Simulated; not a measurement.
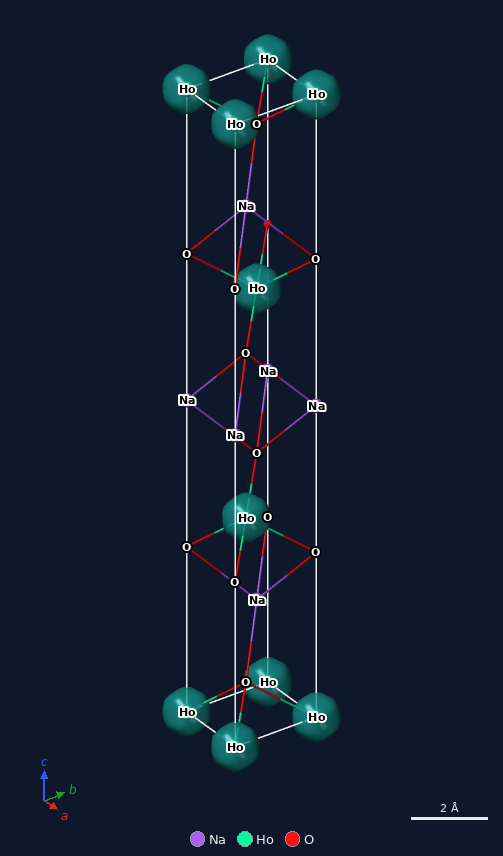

NaHoO₂. Isosurface of the magnetisation density (up minus down) at +0.8 e/Å³ (teal), seen slightly off an axis. Sticks mark near contacts.

Space group R-3m; started from the NaFeO2 prototype, which need not be the ambient phase; changed on purpose from its base cell (volume × 1.040); computed pressure about −3 GPa in this cell; the SCF solution may not be the lowest one; Hubbard U of 6 eV on Ho f only; the program warned that the occupations lower the symmetry; spin-polarised.

The calculation used DFT PBE+U, scalar-relativistic, plane waves, PAW.

Core electrons are frozen (PAW), and the valence fields are smoothed inside the atomic spheres.

```xyz
12
Lattice="3.4520 0.0000 0.0000 -1.7260 2.9895 0.0000 0.0000 0.0000 17.1210" Properties=species:S:1:pos:R:3 pbc="T T T"
Na    0.0000    1.9930    2.8536
Na    0.0000    0.0000    8.5605
Na    1.7260    0.9965   14.2675
Ho    0.0000    0.0000    0.0000
Ho    1.7260    0.9965    5.7070
Ho    0.0000    1.9930   11.4141
O     0.0000    0.0000    4.5287
O     1.7260    0.9965   10.2358
O     0.0000    1.9930   15.9428
O     1.7260    0.9965    1.1783
O     0.0000    1.9930    6.8852
O     0.0000    0.0000   12.5924
```

Q: Where is the spin, and how is it ordered?

A: The spin density sits on Ho: +3.9 μB (×3) in one cell of 12 atoms: parallel moments, as they must be, since the calculation's own cell holds one magnetic site. The cell of the calculation (4 atoms) carries 4.0 μB of net spin moment.

Time and hardware: the PBE+U fixed-volume relaxation behind this (4 atoms in its input) took 86 s of wall time on 2 threads of Arm Neoverse V2, with a peak memory of 0.63 GiB. Launch command: `dft run input.yaml --threads 2 --pin off --max-ram 2662MiB --backend cpu --events-out ev --progress --plain --runs-dir out`. The host was shared with other jobs. The program was a development build.
